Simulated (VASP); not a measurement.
**Geometry relaxation of BAs (part 4 of 4)**

Continued. System: BAs (I4/mmm, 4 atoms in the cell). Method: Kohn-Sham DFT of a periodic cell, LDA, VASP PAW LDA potentials, recommended, no spin polarisation (VASP 6.6.1); cutoff 600 eV, 9×9×9 k-mesh, Gaussian smearing of 0.05 eV. The structure was made by a generator; it need not be a known phase.

Geometry of the input (Å; fractional positions):
```
-2.1416  2.1416  3.5722
2.1416  -2.1416  3.5722
2.1416  2.1416  -3.5722
B  0.7500  0.2500  0.5000
B  0.2500  0.7500  0.5000
As 0.6924  0.6924  -0.0000
As 0.3076  0.3076  -0.0000
```

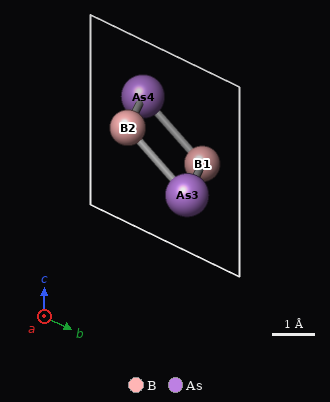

**Figure 1.** The geometry at step 11 of the log (ball-and-stick view of the reduced cell, along the a axis; atoms are numbered from 1 in the order of the input).

## Parts of OUTCAR, continued
```
 -----------------------------------------------------------------------------------
      0.00000      1.96657      2.08530         0.000000      0.000000     -0.000000
      1.96657      0.00000      2.08530         0.000000      0.000000     -0.000000
      0.00000      0.00000      5.40159         0.000000      0.000000     -0.004637
      0.00000      0.00000      2.93962        -0.000000     -0.000000      0.004637
 -----------------------------------------------------------------------------------
    total drift:                               -0.000000      0.000000     -0.000000

  FREE ENERGIE OF THE ION-ELECTRON SYSTEM (eV)
  ---------------------------------------------------
  free  energy   TOTEN  =       -21.9419528854 eV

  energy  without entropy=      -21.9393814733  energy(sigma->0) =      -21.94066718

--------------------------------------- Ionic step       22  -------------------------------------------

 number of electron      16.0000000 magnetization

 Free energy of the ion-electron system (eV)
  ---------------------------------------------------
  ext. energy  EPLUGINS =         0.00000000
  ---------------------------------------------------
  free energy    TOTEN  =       -21.94195961 eV

  energy without entropy =      -21.93942618  energy(sigma->0) =      -21.94069290

 E-fermi :   4.9333     XC(G=0):  -9.8888     alpha+bet :-10.5062

 val. band max:        4.9141341682   @ k =  -0.1111  -0.4444   0.1111
 cond. band min:       4.9411237380   @ k =  -0.2222   0.4444   0.1111
 fundamental gap:      0.0269895698
 Fermi energy:         4.9333129451

 k-point     1 :       0.0000    0.0000    0.0000
  band No.  band energies     occupation
      1     -10.6001      2.00000
      2      -4.7981      2.00000
      3      -1.5900      2.00000
      4      -1.0464      2.00000
      5      -1.0464      2.00000
      6       1.1907      2.00000
      7       2.7728      2.00000
      8       2.7728      2.00000
      9       3.5373      2.00000
     10       5.2989      0.00000
     11       7.7339      0.00000
     12       8.4862      0.00000

 k-point     2 :       0.1111   -0.0000    0.0000
  band No.  band energies     occupation
      1     -10.4914      2.00000
      2      -5.0972      2.00000
      3      -1.6397      2.00000
      4      -1.2785      2.00000
      5      -0.9624      2.00000
      6       1.6928      2.00000
      7       2.3625      2.00000
      8       2.6518      2.00000
      9       3.9064      2.00000
     10       5.3843      0.00000
     11       8.2454      0.00000
     12       8.3320      0.00000

 k-point     3 :       0.2222   -0.0000    0.0000
  band No.  band energies     occupation
      1     -10.1713      2.00000
      2      -5.8438      2.00000
      3      -2.1882      2.00000
      4      -1.1300      2.00000
      5      -0.7126      2.00000
      6       1.7980      2.00000
      7       2.2767      2.00000
      8       2.4773      2.00000
      9       5.0836      0.00002
     10       5.1572      0.00000
     11       8.2146      0.00000
     12       8.5708      0.00000

 k-point     4 :       0.3333   -0.0000    0.0000
  band No.  band energies     occupation
      1      -9.6648      2.00000
      2      -6.7754      2.00000
      3      -2.5584      2.00000
      4      -1.2171      2.00000
      5      -0.3081      2.00000
      6       1.6890      2.00000
      7       1.8148      2.00000
      8       3.1484      2.00000
      9       4.5981      2.00000
     10       6.9338      0.00000
     11       8.1671      0.00000
     12       8.4590      0.00000

 k-point     5 :       0.4444   -0.0000    0.0000
  band No.  band energies     occupation
      1      -9.0850      2.00000
      2      -7.6081      2.00000
      3      -2.7037      2.00000
      4      -1.4186      2.00000
      5       0.1979      2.00000
      6       1.0487      2.00000
      7       2.0834      2.00000
      8       3.6879      2.00000
      9       4.2696      2.00000
     10       7.0786      0.00000
     11       8.9309      0.00000
     12       9.0318      0.00000

 [... the levels of 18 k-points are left out ...]

 k-point    24 :       0.4444    0.4444    0.0000
  band No.  band energies     occupation
      1      -8.2232      2.00000
      2      -6.9528      2.00000
      3      -4.3255      2.00000
      4      -3.5986      2.00000
      5      -0.9926      2.00000
      6       0.7231      2.00000
      7       2.2685      2.00000
      8       4.7062      2.00000
      9       7.8319      0.00000
     10       8.1203      0.00000
     11       8.5991      0.00000
     12       8.7335      0.00000

 [... further k-points ...]

------------------------ aborting loop because EDIFF is reached ----------------------------------------

  FORCE on cell =-STRESS in cart. coord.  units (eV):
  Direction    XX          YY          ZZ          XY          YZ          ZX
  --------------------------------------------------------------------------------------
  -------------------------------------------------------------------------------------
  Total        0.0024080      0.0024080      0.0015583      0.0000000      0.0000000      0.0000000
  in kB        0.0598222      0.0598222      0.0387131      0.0000000      0.0000000      0.0000000
  external PRESSURE =       0.0527859 kB  Pullay stress =       0.0000000 kB

 VOLUME and BASIS-vectors are now :
 -----------------------------------------------------------------------------
  energy-cutoff  :      600.00
  volume of cell :       64.49
      direct lattice vectors                 reciprocal lattice vectors
    -1.966683782  1.966683782  4.168536911     0.000000000  0.254235076  0.119946161
     1.966683782 -1.966683782  4.168536911     0.254235076  0.000000000  0.119946161
     1.966683782  1.966683782 -4.168536911     0.254235076  0.254235076  0.000000000

 POSITION                                       TOTAL-FORCE (eV/Angst)
 -----------------------------------------------------------------------------------
      0.00000      1.96668      2.08427        -0.000000     -0.000000     -0.000000
      1.96668      0.00000      2.08427        -0.000000     -0.000000     -0.000000
      0.00000      0.00000      5.39879         0.000000      0.000000      0.001417
      0.00000      0.00000      2.93828        -0.000000     -0.000000     -0.001417
 -----------------------------------------------------------------------------------
    total drift:                                0.000000     -0.000000     -0.000000

  FREE ENERGIE OF THE ION-ELECTRON SYSTEM (eV)
  ---------------------------------------------------
  free  energy   TOTEN  =       -21.9419596130 eV

  energy  without entropy=      -21.9394261774  energy(sigma->0) =      -21.94069290

 reached required accuracy - stopping structural energy minimisation
```

## CONTCAR
```
BAs
   1.00000000000000
    -1.9666837822975705    1.9666837822975705    4.1685369108297259
     1.9666837822975705   -1.9666837822975705    4.1685369108297259
     1.9666837822975705    1.9666837822975705   -4.1685369108297259
  B               As
     2     2
Direct
     0.7500000000000000    0.2500000000000000    0.5000000000000000
     0.2500000000000000    0.7500000000000000    0.5000000000000000
     0.6475645423837060    0.6475645423837060    0.0000000000000000
     0.3524354576162944    0.3524354576162944    0.0000000000000000

  0.00000000E+00  0.00000000E+00  0.00000000E+00
  0.00000000E+00  0.00000000E+00  0.00000000E+00
  0.00000000E+00  0.00000000E+00  0.00000000E+00
  0.00000000E+00  0.00000000E+00  0.00000000E+00
```

## Trajectory as extended XYZ (Å, eV, eV/Å), 22 frames, from step=0 to step=21
```
4
Lattice="-2.1416 2.1416 3.5722 2.1416 -2.1416 3.5722 2.1416 2.1416 -3.5722" Properties=species:S:1:pos:R:3:forces:R:3 step=0 energy=-21.22188
B     0.0000    2.1416    1.7861    0.0000   0.0000   0.0000
B     2.1416    0.0000    1.7861    0.0000   0.0000   0.0000
As    0.0000    0.0000    4.9464    0.0000   0.0000  -0.6423
As    0.0000    0.0000    2.1980    0.0000   0.0000   0.6423
4
Lattice="-2.0685 2.0685 3.5506 2.0685 -2.0685 3.5506 2.0685 2.0685 -3.5506" Properties=species:S:1:pos:R:3:forces:R:3 step=1 energy=-21.31690
B     0.0000    2.0685    1.7753    0.0000   0.0000   0.0000
B     2.0685    0.0000    1.7753    0.0000   0.0000   0.0000
As    2.0685    2.0685    1.3351    0.0000   0.0000  -1.1444
As    2.0685    2.0685   -1.3351    0.0000   0.0000   1.1444
4
Lattice="-2.0809 2.0809 3.5542 2.0809 -2.0809 3.5542 2.0809 2.0809 -3.5542" Properties=species:S:1:pos:R:3:forces:R:3 step=2 energy=-21.32153
B     0.0000    2.0809    1.7771    0.0000   0.0000   0.0000
B     2.0809    0.0000    1.7771    0.0000   0.0000   0.0000
As    0.0000    0.0000    4.8960    0.0000   0.0000  -1.0279
As    0.0000    0.0000    2.2125    0.0000   0.0000   1.0279
4
Lattice="-2.0654 2.0654 3.5711 2.0654 -2.0654 3.5711 2.0654 2.0654 -3.5711" Properties=species:S:1:pos:R:3:forces:R:3 step=3 energy=-21.45359
B     0.0000    2.0654    1.7855    0.0000   0.0000   0.0000
B     2.0654    0.0000    1.7855    0.0000   0.0000   0.0000
As    0.0000    0.0000    4.8550    0.0000   0.0000  -1.0829
As    0.0000    0.0000    2.2872    0.0000   0.0000   1.0829
4
Lattice="-2.0355 2.0355 3.6039 2.0355 -2.0355 3.6039 2.0355 2.0355 -3.6039" Properties=species:S:1:pos:R:3:forces:R:3 step=4 energy=-21.59937
B     0.0000    2.0355    1.8019    0.0000   0.0000   0.0000
B     2.0355    0.0000    1.8019    0.0000   0.0000   0.0000
As    0.0000    0.0000    4.7742    0.0000   0.0000   0.1408
As    0.0000    0.0000    2.4336    0.0000   0.0000  -0.1408
4
Lattice="-2.0318 2.0318 3.6562 2.0318 -2.0318 3.6562 2.0318 2.0318 -3.6562" Properties=species:S:1:pos:R:3:forces:R:3 step=5 energy=-21.65166
B     0.0000    2.0318    1.8281    0.0000   0.0000   0.0000
B     2.0318    0.0000    1.8281    0.0000   0.0000   0.0000
As    0.0000    0.0000    4.8145    0.0000   0.0000   0.5861
As    0.0000    0.0000    2.4978    0.0000   0.0000  -0.5861
4
Lattice="-2.0231 2.0231 3.7795 2.0231 -2.0231 3.7795 2.0231 2.0231 -3.7795" Properties=species:S:1:pos:R:3:forces:R:3 step=6 energy=-21.69083
B     0.0000    2.0231    1.8898    0.0000   0.0000   0.0000
B     2.0231    0.0000    1.8898    0.0000   0.0000   0.0000
As    0.0000    0.0000    4.9074    0.0000   0.0000   1.6182
As    0.0000    0.0000    2.6517    0.0000   0.0000  -1.6182
4
Lattice="-2.0135 2.0135 3.8783 2.0135 -2.0135 3.8783 2.0135 2.0135 -3.8783" Properties=species:S:1:pos:R:3:forces:R:3 step=7 energy=-21.79214
B     0.0000    2.0135    1.9392    0.0000   0.0000   0.0000
B     2.0135    0.0000    1.9392    0.0000   0.0000   0.0000
As    0.0000    0.0000    5.0221    0.0000   0.0000   1.3308
As    0.0000    0.0000    2.7346    0.0000   0.0000  -1.3308
4
Lattice="-1.9924 1.9924 4.0961 1.9924 -1.9924 4.0961 1.9924 1.9924 -4.0961" Properties=species:S:1:pos:R:3:forces:R:3 step=8 energy=-21.87883
B     0.0000    1.9924    2.0481    0.0000   0.0000   0.0000
B     1.9924    0.0000    2.0481    0.0000   0.0000   0.0000
As    0.0000    0.0000    5.2733    0.0000   0.0000   1.1623
As    0.0000    0.0000    2.9190    0.0000   0.0000  -1.1623
4
Lattice="-1.9840 1.9840 4.0866 1.9840 -1.9840 4.0866 1.9840 1.9840 -4.0866" Properties=species:S:1:pos:R:3:forces:R:3 step=9 energy=-21.91737
B     0.0000    1.9840    2.0433    0.0000   0.0000   0.0000
B     1.9840    0.0000    2.0433    0.0000   0.0000   0.0000
As    0.0000    0.0000    5.2777    0.0000   0.0000   0.6244
As    0.0000    0.0000    2.8954    0.0000   0.0000  -0.6244
4
Lattice="-1.9751 1.9751 4.0763 1.9751 -1.9751 4.0763 1.9751 1.9751 -4.0763" Properties=species:S:1:pos:R:3:forces:R:3 step=10 energy=-21.93290
B     0.0000    1.9751    2.0381    0.0000   0.0000   0.0000
B     1.9751    0.0000    2.0381    0.0000   0.0000   0.0000
As    0.0000    0.0000    5.2824    0.0000   0.0000   0.1435
As    0.0000    0.0000    2.8701    0.0000   0.0000  -0.1435
4
Lattice="-1.9742 1.9742 4.0752 1.9742 -1.9742 4.0752 1.9742 1.9742 -4.0752" Properties=species:S:1:pos:R:3:forces:R:3 step=11 energy=-21.93303
B     0.0000    1.9742    2.0376    0.0000   0.0000   0.0000
B     1.9742    0.0000    2.0376    0.0000   0.0000   0.0000
As    0.0000    0.0000    5.2829    0.0000   0.0000   0.0901
As    0.0000    0.0000    2.8675    0.0000   0.0000  -0.0901
4
Lattice="-1.9755 1.9755 4.0876 1.9755 -1.9755 4.0876 1.9755 1.9755 -4.0876" Properties=species:S:1:pos:R:3:forces:R:3 step=12 energy=-21.93537
B     0.0000    1.9755    2.0438    0.0000   0.0000   0.0000
B     1.9755    0.0000    2.0438    0.0000   0.0000   0.0000
As    0.0000    0.0000    5.3001    0.0000   0.0000   0.0533
As    0.0000    0.0000    2.8752    0.0000   0.0000  -0.0533
4
Lattice="-1.9794 1.9794 4.1245 1.9794 -1.9794 4.1245 1.9794 1.9794 -4.1245" Properties=species:S:1:pos:R:3:forces:R:3 step=13 energy=-21.93782
B     0.0000    1.9794    2.0622    0.0000   0.0000   0.0000
B     1.9794    0.0000    2.0622    0.0000   0.0000   0.0000
As    0.0000    0.0000    5.3512    0.0000   0.0000  -0.0446
As    0.0000    0.0000    2.8977    0.0000   0.0000   0.0446
4
Lattice="-1.9762 1.9762 4.1362 1.9762 -1.9762 4.1362 1.9762 1.9762 -4.1362" Properties=species:S:1:pos:R:3:forces:R:3 step=14 energy=-21.93920
B     0.0000    1.9762    2.0681    0.0000   0.0000   0.0000
B     1.9762    0.0000    2.0681    0.0000   0.0000   0.0000
As    0.0000    0.0000    5.3661    0.0000   0.0000  -0.0844
As    0.0000    0.0000    2.9063    0.0000   0.0000   0.0844
4
Lattice="-1.9676 1.9676 4.1670 1.9676 -1.9676 4.1670 1.9676 1.9676 -4.1670" Properties=species:S:1:pos:R:3:forces:R:3 step=15 energy=-21.94054
B     0.0000    1.9676    2.0835    0.0000   0.0000   0.0000
B     1.9676    0.0000    2.0835    0.0000   0.0000   0.0000
As    0.0000    0.0000    5.4051    0.0000   0.0000  -0.1790
As    0.0000    0.0000    2.9289    0.0000   0.0000   0.1790
4
Lattice="-1.9698 1.9698 4.1591 1.9698 -1.9698 4.1591 1.9698 1.9698 -4.1591" Properties=species:S:1:pos:R:3:forces:R:3 step=16 energy=-21.94063
B     0.0000    1.9698    2.0796    0.0000   0.0000   0.0000
B     1.9698    0.0000    2.0796    0.0000   0.0000   0.0000
As    0.0000    0.0000    5.3952    0.0000   0.0000  -0.1573
As    0.0000    0.0000    2.9231    0.0000   0.0000   0.1573
4
Lattice="-1.9675 1.9675 4.1688 1.9675 -1.9675 4.1688 1.9675 1.9675 -4.1688" Properties=species:S:1:pos:R:3:forces:R:3 step=17 energy=-21.94179
B     0.0000    1.9675    2.0844    0.0000   0.0000   0.0000
B     1.9675    0.0000    2.0844    0.0000   0.0000   0.0000
As    0.0000    0.0000    5.4021    0.0000   0.0000  -0.0587
As    0.0000    0.0000    2.9355    0.0000   0.0000   0.0587
4
Lattice="-1.9665 1.9665 4.1730 1.9665 -1.9665 4.1730 1.9665 1.9665 -4.1730" Properties=species:S:1:pos:R:3:forces:R:3 step=18 energy=-21.94192
B     0.0000    1.9665    2.0865    0.0000   0.0000   0.0000
B     1.9665    0.0000    2.0865    0.0000   0.0000   0.0000
As    0.0000    0.0000    5.4052    0.0000   0.0000  -0.0168
As    0.0000    0.0000    2.9409    0.0000   0.0000   0.0168
4
Lattice="-1.9664 1.9664 4.1735 1.9664 -1.9664 4.1735 1.9664 1.9664 -4.1735" Properties=species:S:1:pos:R:3:forces:R:3 step=19 energy=-21.94192
B     0.0000    1.9664    2.0867    0.0000   0.0000   0.0000
B     1.9664    0.0000    2.0867    0.0000   0.0000   0.0000
As    0.0000    0.0000    5.4055    0.0000   0.0000  -0.0127
As    0.0000    0.0000    2.9415    0.0000   0.0000   0.0127
4
Lattice="-1.9666 1.9666 4.1706 1.9666 -1.9666 4.1706 1.9666 1.9666 -4.1706" Properties=species:S:1:pos:R:3:forces:R:3 step=20 energy=-21.94195
B     0.0000    1.9666    2.0853    0.0000   0.0000   0.0000
B     1.9666    0.0000    2.0853    0.0000   0.0000   0.0000
As    0.0000    0.0000    5.4016    0.0000   0.0000  -0.0046
As    0.0000    0.0000    2.9396    0.0000   0.0000   0.0046
4
Lattice="-1.9667 1.9667 4.1685 1.9667 -1.9667 4.1685 1.9667 1.9667 -4.1685" Properties=species:S:1:pos:R:3:forces:R:3 step=21 energy=-21.94196
B     0.0000    1.9667    2.0843    0.0000   0.0000   0.0000
B     1.9667    0.0000    2.0843    0.0000   0.0000   0.0000
As    0.0000    0.0000    5.3988    0.0000   0.0000   0.0014
As    0.0000    0.0000    2.9383    0.0000   0.0000  -0.0014
```

## Summary

```json
{"quantity": "outcome", "value": "converged"}
{"quantity": "space group (tolerance 0.01 Å)", "value": "I4/mmm (139)"}
{"quantity": "electrons treated", "value": "16"}
{"quantity": "free energy", "value": "−21.9420 eV"}
{"quantity": "Fermi energy", "value": "4.933 eV"}
{"quantity": "gap on the k-point mesh", "value": "none (metallic)"}
{"quantity": "pressure", "value": "0.01 GPa"}
{"quantity": "final volume", "value": "64.49 Å³"}
{"quantity": "largest force (length of the vector) at the end", "value": "0.001 eV/Å"}
{"quantity": "final cell", "value": "a = 5.011 Å, b = 5.011 Å, c = 5.011 Å, α = 133.79°, β = 133.79°, γ = 67.42°"}
{"quantity": "wall time", "value": "20 min"}
{"quantity": "peak memory", "value": "0.25 GiB"}
```

Hardware used: one MPI rank of Intel Xeon Platinum 8488C (Sapphire Rapids). The host was shared with other jobs.
